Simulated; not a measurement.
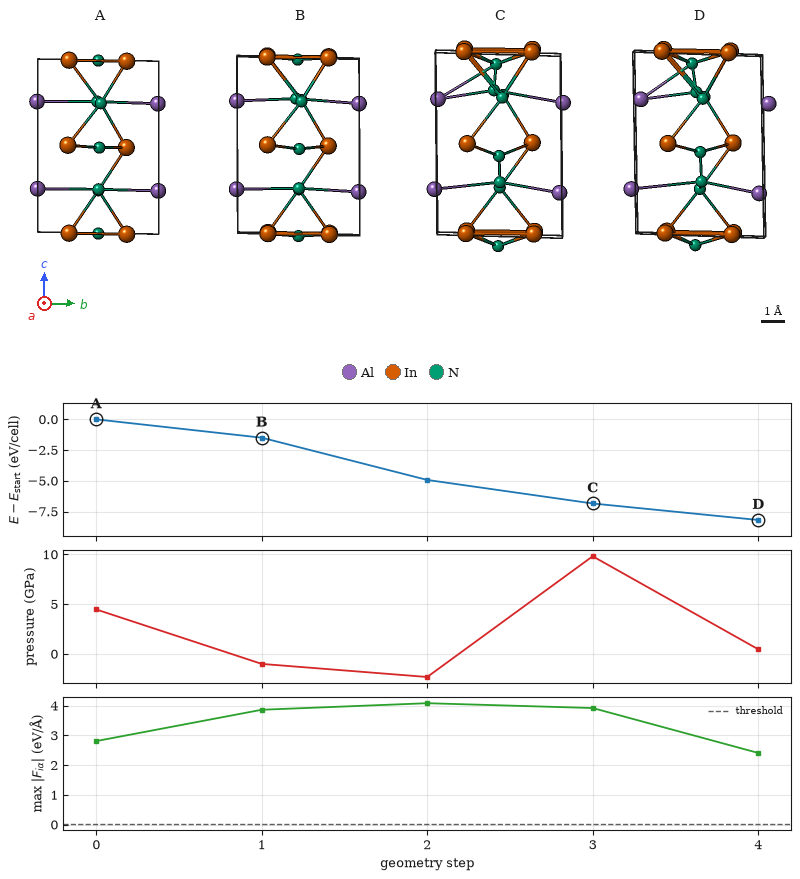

Frames of a relaxation of crystalline AlIn2N3 (a generated structure, set up in P1) (coarse preliminary run), marked on the history of the run. Style: ball-and-stick. Shown: the cell of the calculation, along the a axis.

The calculation used an electronic-structure code, DFT PBE, scalar-relativistic, plane waves, PAW. Set-up: plane-wave cutoff 420 eV; k-point mesh 6 × 4 × 4; occupations gaussian; smearing width 0.2 eV; no spin polarisation; cell and atoms relaxed; force threshold 0.025 eV/Å; at most 60 steps.

Describe the path.

The run was cut off at its time limit before it had confirmed the relaxation, so the last structure need not be the relaxed one. Over 4 geometry steps the energy falls by 8.187 eV per cell of the calculation. The largest force component goes from 2.8 to 2.4 eV/Å. The pressure goes from 4.47 to 0.47 GPa. The atom that moves furthest relative to the cell is an N atom (0.51 Å roughly along [0 −1 −1]). By element the largest moves are N 0.51 Å, Al 0.40 Å, In 0.22 Å. The drawn cell changes as follows: a 3.901 → 4.027 Å (+3.2 %), b 5.449 → 5.775 Å (+6.0 %), c 7.804 → 8.199 Å (+5.1 %), α 91.0° → 93.0°, β 89.2° → 91.5°, γ 90.5° → 92.7°; the volume changes by +14.6 %. Some distances before and after: Al–N 2.733 → 3.340 Å, N–N 1.892 → 1.343 Å, N–N 1.852 → 1.317 Å, N–N 1.919 → 1.399 Å. New bonds form, among them: N–N (1.85 → 1.32 Å), N–N (1.88 → 1.34 Å), N–N (1.89 → 1.34 Å), N–N (1.92 → 1.40 Å). Among the angles between lasting bonds that change: In–N–In 179.6° → 153.0°, In–N–In 175.2° → 154.3°, In–N–In 178.8° → 158.2°. The space group stays P1 (No. 1). The run took 9.3 min on 1 thread of Intel(R) Xeon(R) Processor @ 2.50GHz (Skylake/Cascade Lake) (shared host), peak memory 0.64 GiB. From step 0 to 1: an N atom moves most (0.12 Å), volume +3.4 %, energy −1.490 eV per cell of the calculation. From step 1 to 3: an N atom moves most (0.40 Å), volume +6.4 %, energy −5.354 eV per cell of the calculation. From step 3 to 4: Al and N atoms move most (0.21 Å), volume +4.2 %, energy −1.343 eV per cell of the calculation.

```json
{"step": "0", "E − E(0), meV/atom": "0.00", "largest force component, eV/Å": "2.8110", "pressure, GPa": "4.47", "volume, Å³/atom": "13.822"}
{"step": "1", "E − E(0), meV/atom": "-124.18", "largest force component, eV/Å": "3.8638", "pressure, GPa": "-1.00", "volume, Å³/atom": "14.291"}
{"step": "2", "E − E(0), meV/atom": "-410.66", "largest force component, eV/Å": "4.0844", "pressure, GPa": "-2.32", "volume, Å³/atom": "14.836"}
{"step": "3", "E − E(0), meV/atom": "-570.33", "largest force component, eV/Å": "3.9220", "pressure, GPa": "9.82", "volume, Å³/atom": "15.211"}
{"step": "4", "E − E(0), meV/atom": "-682.23", "largest force component, eV/Å": "2.4128", "pressure, GPa": "0.47", "volume, Å³/atom": "15.844"}
```
